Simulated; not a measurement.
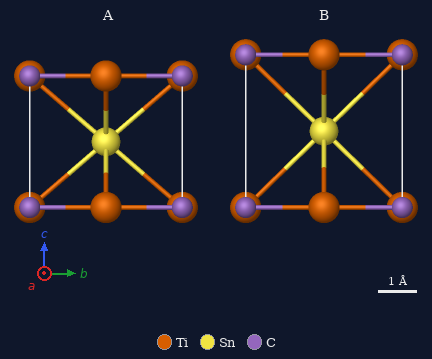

Two geometries of crystalline Ti2SnC (built on the CaFeO2 type) (coarse preliminary run), drawn at one scale. One is the start of a relaxation, the other its converged end. The picture is a ball-and-stick view of the cell of the calculation, seen along the a axis.

These are results of DFT PBE, scalar-relativistic, plane waves, PAW, not measurements. Settings: plane-wave cutoff 420 eV; k-point mesh 4 × 4 × 6; occupations gaussian; smearing width 0.1 eV; no spin polarisation; cell and atoms relaxed; force threshold 0.04 eV/Å; at most 70 steps.

### Which of the two is the end point?

Structure B is the relaxed one. Case: CaFeO2 type (P4/mmm, No. 123). The energy falls by 269 meV per atom in 5 accepted moves (7 points after the start). All forces vanish by symmetry, so only the cell relaxes. The pressure goes from 28.92 to 0.18 GPa. The SCF was repeated twice at an unchanged geometry on a basis and grid sized afresh for the cell, which shifted the energy by 8.7 meV per atom at most. No atom moves by more than 0.005 Å relative to the cell. Cell: a = b 4.059 → 4.165 Å (+2.6 %), c 3.499 → 4.062 Å (+16.1 %). Volume +22.2 %. Near-neighbour distances that change, for instance: Sn–Ti 2.680 → 2.909 Å, Ti–Ti 2.870 → 2.945 Å, C–Ti 2.029 → 2.082 Å. The space group stays P4/mmm (No. 123).

Limits of the set-up: the k-point mesh is coarse for a cell with partly filled bands.

Timing: the PBE cell relaxation behind this (4 atoms in its input) took 48 s (wall time) on one thread of AMD EPYC (Zen 3), with a peak memory of 0.4 GiB. Command: `dft run input.yaml --threads 1 --pin off --max-ram 2560MiB --backend cpu --events-out ev --progress --plain --runs-dir out`. The host was shared, and the program was a development build.
